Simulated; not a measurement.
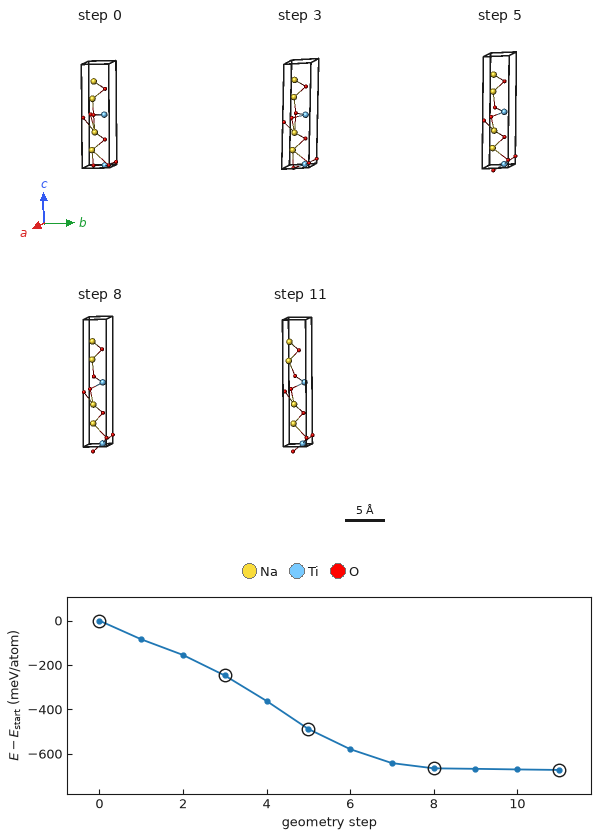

Frames of a relaxation of a crystal of Na₂TiO₃ (a generated structure, set up in P1) (coarse preliminary run), marked on the history of the run. A ball-and-stick model of the cell of the calculation, seen slightly off an axis.

All numbers below come from DFT PBE, scalar-relativistic, plane waves, PAW.

Input file:
```yaml
crystal:
  lattice:
    - [3.6310263411, -0.0276749647, 0.0520519862]
    - [-1.839480393, 3.2109130139, -0.0507297772]
    - [0.1951340292, -0.1069371383, 13.7542569158]
  atoms:
    - { symbol: Na, position: [0.6255656563, 0.3731269328, 0.3339122362] }
    - { symbol: Na, position: [0.6087668609, 0.3431003781, 0.822839687] }
    - { symbol: Na, position: [0.6514625335, 0.2704774233, 0.163664758] }
    - { symbol: Na, position: [0.6761330563, 0.3114446606, 0.6581796807] }
    - { symbol: Ti, position: [0.3856591997, 0.660296633, 0.4935875983] }
    - { symbol: Ti, position: [0.3723131431, 0.662798414, 0.0058488213] }
    - { symbol: O, position: [0.0110811057, 0.0573012933, 0.487581365] }
    - { symbol: O, position: [-0.0102798888, -0.0271132183, 0.0242949233] }
    - { symbol: O, position: [0.3069516981, 0.6572420128, 0.251788831] }
    - { symbol: O, position: [0.3308289264, 0.6812271465, 0.7402055428] }
    - { symbol: O, position: [0.7078736163, 0.3538167648, 0.5022023386] }
    - { symbol: O, position: [0.6669774258, 0.3229482258, 0.0158942178] }
basis:
  ecutwfc: 420
kpoints:
  mp_grid: { grid: [6, 6, 2] }
hamiltonian:
  xc: pbe
scf:
  occupations: { method: gaussian, width: 0.2 }
  lower_state_search: "off"
output:
  forces: true
  stress: true
  eigenvalues: true
relax:
  adjacent_minimum: "off"
  f_tol: 0.025
  max_steps: 60
  cell: { stress_tol: 0.25 }
```

Launched with:
```bash
dft run input.yaml --threads 1 --pin off --max-ram 2560MiB --backend cpu --events-out ev --progress --plain --runs-dir out
```

What happens along the run?

The run was cut off at its time limit before the relaxation converged, so the last structure is only a point on the way. The largest move relative to the cell is that of O12, 1.04 Å along −c. Largest moves by element: O 1.04 Å, Na 0.62 Å, Ti 0.54 Å. Cell: a 3.632 → 3.122 Å (−14.0 %), b 3.701 → 3.120 Å (−15.7 %), c 13.756 → 16.774 Å (+21.9 %), α 91.6° → 92.2°, β 88.4° → 88.0°, γ 120.3° → 119.6°. Volume −11.1 %. Among the contacts that change: Na3–O12 2.044 → 3.694 Å, Na1–O11 2.350 → 3.717 Å, Na4–Ti5 3.094 → 4.174 Å, Na2–Ti6 3.035 → 3.797 Å. Near contacts open, among them: Na1–O11 (2.35 → 3.72 Å), Na3–O12 (2.04 → 3.69 Å). Among the angles between lasting bonds that change: Na4–O11–Ti5 96.2° → 145.5°, Na2–O12–Ti6 79.0° → 125.1°, Ti5–O7–Ti5 136.5° → 98.9°. The space group stays P1 (No. 1). Over 11 geometry steps the energy falls by 672 meV per atom. The largest force component goes from 2.8 to 0.11 eV/Å. The pressure goes from 2.30 to −0.06 GPa. The run took 9.8 min on 1 thread of Arm Neoverse V1, on a shared host, peak memory 0.61 GiB. From step 0 to 3: O7 moves most (0.55 Å), volume −1.9 %, energy −247 meV per atom. From step 3 to 5: O8 moves most (0.37 Å), volume −2.3 %, energy −241 meV per atom. From step 5 to 8: O12 moves most (0.25 Å), volume −6.4 %, energy −177 meV per atom. From step 8 to 11: Na4 moves most (0.49 Å), volume −0.9 %, energy −7.3 meV per atom.

```csv
step,"E − E(0), meV/atom","largest force component, eV/Å","pressure, GPa","volume, Å³/atom"
0,0.00,2.7837,2.30,13.301
1,-83.96,1.9640,0.51,13.285
2,-154.52,2.0875,-0.87,13.214
3,-247.02,1.9430,-1.87,13.055
4,-361.59,1.2468,-3.32,12.898
5,-487.97,0.6500,-3.71,12.750
6,-578.82,0.4234,-2.20,12.528
7,-641.65,0.6492,0.31,12.152
8,-665.15,0.3463,0.68,11.938
9,-667.44,0.2475,0.49,11.824
10,-670.21,0.0469,0.03,11.859
11,-672.48,0.1136,-0.06,11.828
```
